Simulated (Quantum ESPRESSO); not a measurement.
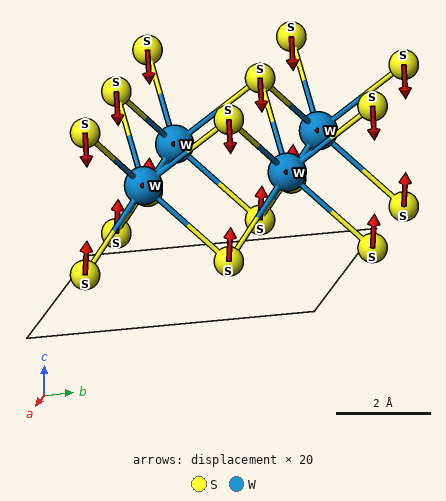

A relaxation of a free-standing layer of WS₂ (a generated structure, set up in Amm2). The starting structure is drawn; red arrows show the displacements, magnified 20 times.

The picture is a ball-and-stick view of the 2 × 2 repeat of the cell, outlined in the plane, without the vacuum, seen slightly off an axis.

The run lets the atoms move in a fixed cell.

All numbers below come from Kohn-Sham DFT of a periodic cell, PBEsol, PseudoDojo 0.4.1 SR PBEsol standard in Quantum ESPRESSO.

Input
```
&CONTROL
  calculation = 'relax'
  prefix = 'pwscf'
  outdir = './tmp'
  pseudo_dir = './pseudo'
  tprnfor = .true.
  disk_io = 'low'
  nstep = 40
  forc_conv_thr = 0.0004
  etot_conv_thr = 1d-05
/
&SYSTEM
  ibrav = 0
  nat = 3
  ntyp = 2
  ecutwfc = 74
  nbnd = 20
  occupations = 'smearing'
  smearing = 'gaussian'
  degauss = 0.00146997
/
&ELECTRONS
  conv_thr = 6d-10
  electron_maxstep = 120
  mixing_beta = 0.5
/
&IONS
  ion_dynamics = 'bfgs'
/
ATOMIC_SPECIES
S     32.0600 S.upf
W    183.8400 W.upf
CELL_PARAMETERS angstrom
   3.2791200000    0.0000000000    0.0000000000
  -1.6395600000    2.7851896601    0.0000000000
   0.0000000000    0.0000000000   21.1400000000
ATOMIC_POSITIONS crystal
S      0.6666666667    0.3333333333    0.4257332072
W      0.3333333333    0.6666666667    0.5000000000
S      0.6666666667    0.3333333333    0.5742667928
K_POINTS automatic
10 10 1 0 0 0
```

Run as
```bash
OMP_NUM_THREADS=1 pw.x -in pw.in > pw.out
```

**Which element moves most?**

Sulfur: up to 0.039 Å, against 0.004 Å for tungsten.

**Describe the change and its energy.**

The largest moves relative to the structure's centre, 0.039 Å, are those of S atoms. Largest moves by element: S 0.039 Å, W 0.004 Å. The cell stays as it was. Near-neighbour distances that change, for instance: S–W 2.453 → 2.425 Å, S–W 2.432 → 2.412 Å. Over 4 geometry steps the energy falls by 29.2 meV per cell of the calculation. The largest force component goes from 0.73 to 0.0021 eV/Å.

Cost: the PBEsol relaxation behind this (3 atoms in its input) needed 23 min of wall time on one thread of AMD EPYC 7571. The host was shared with other jobs. The version of Quantum ESPRESSO was 7.5.
